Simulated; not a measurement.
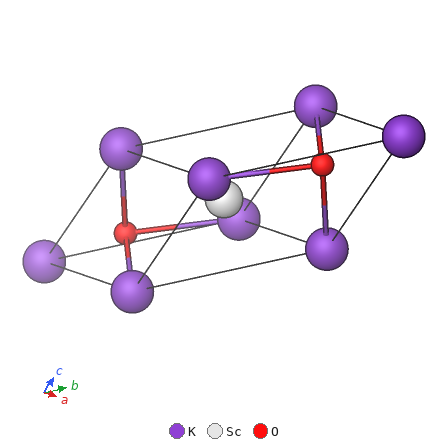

System: KScO₂, space group R-3m (No. 166) (cell built by us, not taken from a database). The picture shows the cell.

Structure:
```yaml
crystal:
  lattice:
    - [1.59960, 0.92353, 6.05678]
    - [-1.59960, 0.92353, 6.05678]
    - [0.00000, -1.84706, 6.05678]
  atoms:
    - { symbol: K, position: [0.00000, 0.00000, 0.00000] }
    - { symbol: Sc, position: [0.50000, 0.50000, 0.50000] }
    - { symbol: O, position: [0.22622, 0.22622, 0.22622] }
    - { symbol: O, position: [0.77378, 0.77378, 0.77378] }
```

Computed with an electronic-structure code: Born effective charges by linear response at the zone centre, in units of the proton charge, Cartesian axes of the given cell; DFT, PBEsol, plane waves, PAW. Level: PBEsol, no spin polarisation.

periodic directions 3; potentials PAW; wave cutoff 420 eV; k mesh 8×8×8.

Describe the result: the mean Born effective charge of each atom. The cases: K; Sc; O 1; O 2.

The largest in size is that of Sc, 3.55 e, and the charges add up to 0.00 e. Sc is the most anisotropic: its diagonal components run from 2.15 to 4.25 e. The Born charge xx, in e, is 1.038 for K, 4.253 for Sc, −2.646 for O 1 and −2.646 for O 2. The Born charge zz, in e, is 1.703 for K, 2.155 for Sc, −1.929 for O 1 and −1.929 for O 2.

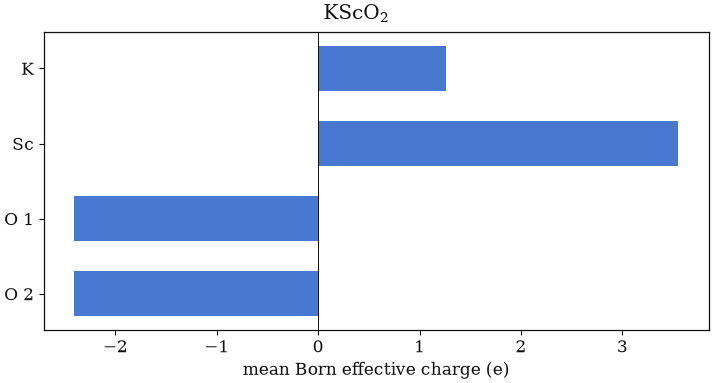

The PBEsol phonon run behind this took 2.6 min of wall time on 2 threads (processor not recorded). The program was a development build.
